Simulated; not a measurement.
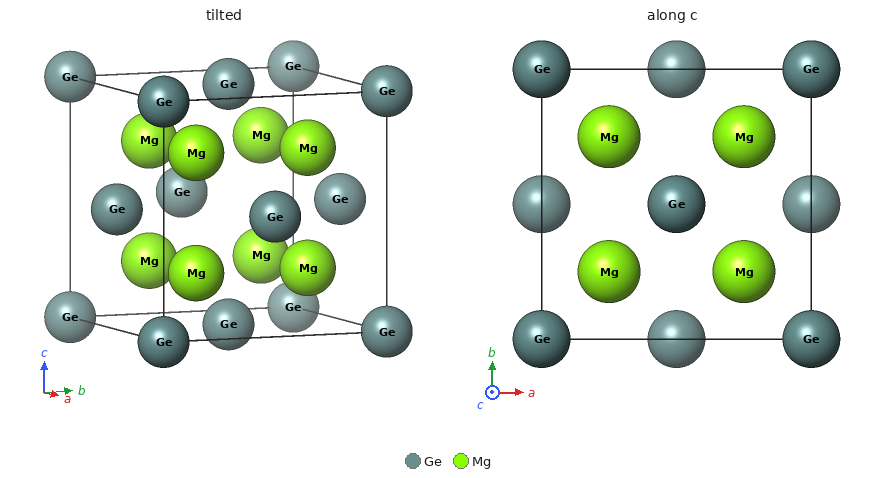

This spheres-only model is shown slightly off an axis and along the c axis. One conventional unit cell is framed, with atoms on its boundary repeated.

Mg2Ge, antifluorite, space group Fm-3m (No. 225), a = 6.621 Å, b = 6.621 Å, c = 6.621 Å, α = 90.00°, β = 90.00°, γ = 90.00°. The cell started as a structure type filled with these elements by a generator (whether the compound takes this form wasn't checked). The cell was then strained or its atoms displaced on purpose. A calculation with the program used it as input.

This one geometry was computed with an electronic-structure code (DFT, plane waves, PAW) at four levels of theory: r2SCAN with spin-orbit coupling, PBE, HSE06 and r2SCAN. It was relaxed with r2SCAN and then strained.

### How does the band gap change with the level of theory?

PBE: a gap of 0.24 eV, indirect; r2SCAN with spin-orbit coupling: a gap of 0.46 eV, indirect; r2SCAN: a gap of 0.52 eV, indirect; HSE06: a gap of 0.58 eV, indirect.

### Collect the results in a table.

| level | cutoff (eV) | k-mesh of the run's cell | gap (eV) | pressure (GPa) |
| --- | --- | --- | --- | --- |
| r2SCAN with spin-orbit coupling | 500 | 8×8×8 | 0.46 | -5.2 |
| PBE | 420 | 8×8×8 | 0.24 | -3.8 |
| HSE06 | 420 | 6×6×6 | 0.58 | -4.9 |
| r2SCAN | 500 | 8×8×8 | 0.52 | -5.2 |

Gaps are taken on the k-mesh, the band path or extra points of each run.

Time and hardware: 4 timed runs behind this (inputs of 3 atoms) took 1.1 to 38 s of wall time each, on 2 threads of AMD EPYC 7R13 (Zen 3), plus one NVIDIA H100 GPU for 2 of the runs. For example: PBE single point, 1.1 s on 2 threads; r2SCAN single point, 3 s on 2 threads; HSE06 single point, 38 s on one NVIDIA H100 GPU, with 2 threads. Each time covers all that its run computed. The hosts were shared with other jobs. The program was a development build.
